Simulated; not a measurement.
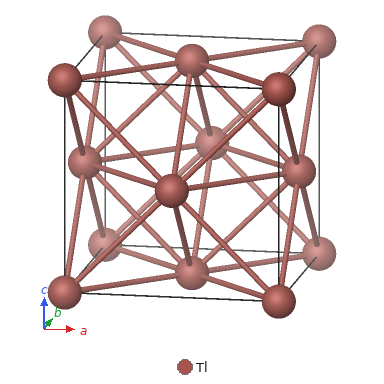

System: Tl, space group Fm-3m (No. 225). The picture shows the conventional cell.

Starting cell:
```
Tl
1.0
     0.00000    2.50025    2.50025
     2.50025    0.00000    2.50025
     2.50025    2.50025    0.00000
Tl
1
Direct
  0.00000 0.00000 0.00000
```

Input of one of the runs behind the figure:
```
crystal:
  lattice:
    - [0.0, 2.4664557454, 2.4664557454]
    - [2.4664557454, 0.0, 2.4664557454]
    - [2.4664557454, 2.4664557454, 0.0]
  atoms:
    - { symbol: Tl, position: [0.0, 0.0, 0.0] }
hamiltonian:
  xc: pbe
  pseudopotentials:
    kind: paw
    paw:
      Tl: "pseudopotentials/Tl.paw"
basis:
  ecutwfc: 420
  fft_grid_basis: typed
kpoints:
  mp_grid: { grid: [12, 12, 12], shift: [0, 0, 0] }
magnetization:
  spin_polarized: false
scf:
  occupations: { method: fermi_dirac, width: 0.1 }
  lower_state_search: "off"
output:
  stress: true
  write_density: true
  write_potential: true
  elf: true
  volumetric_format: npy
```

Run as:
```bash
dft run input.yaml --threads 1 --pin off --max-ram 3584MiB --backend cpu --events-out ev --progress --plain --runs-dir out
```

How it was computed, with an electronic-structure code: plane-wave DFT, scalar-relativistic PAW made under PBE with cores redone for the functional, no dispersion; the given relaxed cell is scaled uniformly, energy at zero smearing counts from the unscaled cell, pressure at the given Fermi-Dirac smearing is positive in compression. Level: PBE, no spin polarisation.

| setting | value |
| --- | --- |
| wave cutoff | 420 eV |
| smearing width | 0.1 eV |
| k mesh | 12×12×12 |

V(given) is 31.26 Å³/atom.

Describe the result: the energy change per atom against V/V(given). The V/V(given) takes the values 0.88, 0.92, 0.96, 1.00, 1.04, 1.08, 1.12.

A third-order Birch–Murnaghan fit gives V0 = 31.15 Å³/atom, B0 = 26.9 GPa and B′ = 5.4. The energy change per atom is 46.61 meV at V/V(given) 0.88 and 31.14 meV at 1.12; the lowest computed point is at V/V(given) 1.00 (0.00 meV), and no other minimum shows.

```tsv
V/V(given)	energy change per atom (meV)
0.88	46.61
0.92	18.25
0.96	3.77
1.00	0.00
1.04	4.49
1.08	15.36
1.12	31.14
```

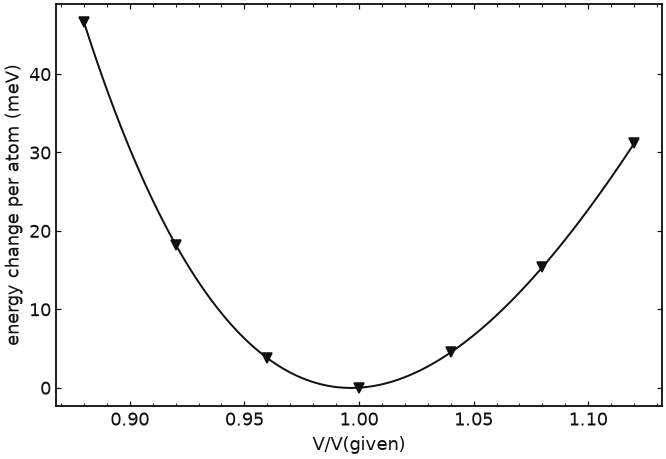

Timing: 7 timed runs behind this (PBE equation of state) took 1.9 to 3.2 s of wall time each (median 2.4 s), on one thread of Intel Xeon Platinum 8259CL (Skylake/Cascade Lake). The hosts were shared with other jobs. The program was a development build.
